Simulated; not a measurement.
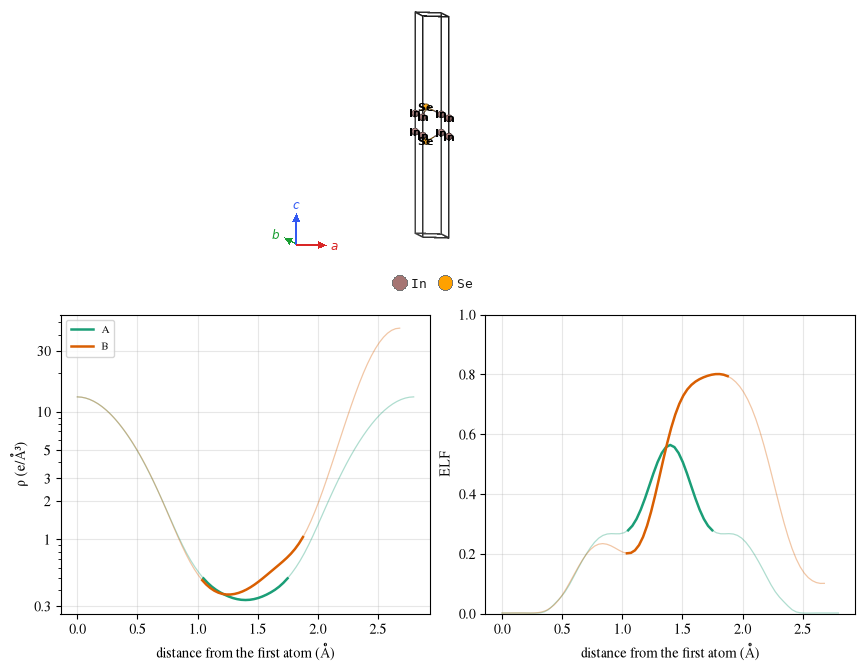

InSe (slab). Valence pseudo-density and ELF along straight lines between neighbouring atoms. Thin, pale parts lie inside the atomic spheres. The structure is drawn too.

Changed on purpose from its base cell (biaxial strain +0.020, atoms relaxed).

Computed with DFT PBE+D3(BJ), scalar-relativistic, plane waves, PAW.

Core electrons are frozen (PAW), and the valence fields are smoothed inside the atomic spheres.

Which curve belongs to which contact (In–In and In–Se)? The first atom named is at distance zero.

Answer. Curve A: In–In (2.80 Å): ρ at the midpoint is about 0.33 e/Å³; the ELF reaches about 0.55 near the midpoint. Curve B: In–Se (2.68 Å): ρ is about 0.38 e/Å³ halfway; the ELF is about 0.50 at the midpoint.

Cost: the PBE+D3(BJ) relaxation behind this (4 atoms in its input) took 77 s on 2 threads of Intel Xeon Platinum 8259CL (Skylake/Cascade Lake), with a peak memory of 0.88 GiB. The host was shared, so the time is rough. The program was a development build.
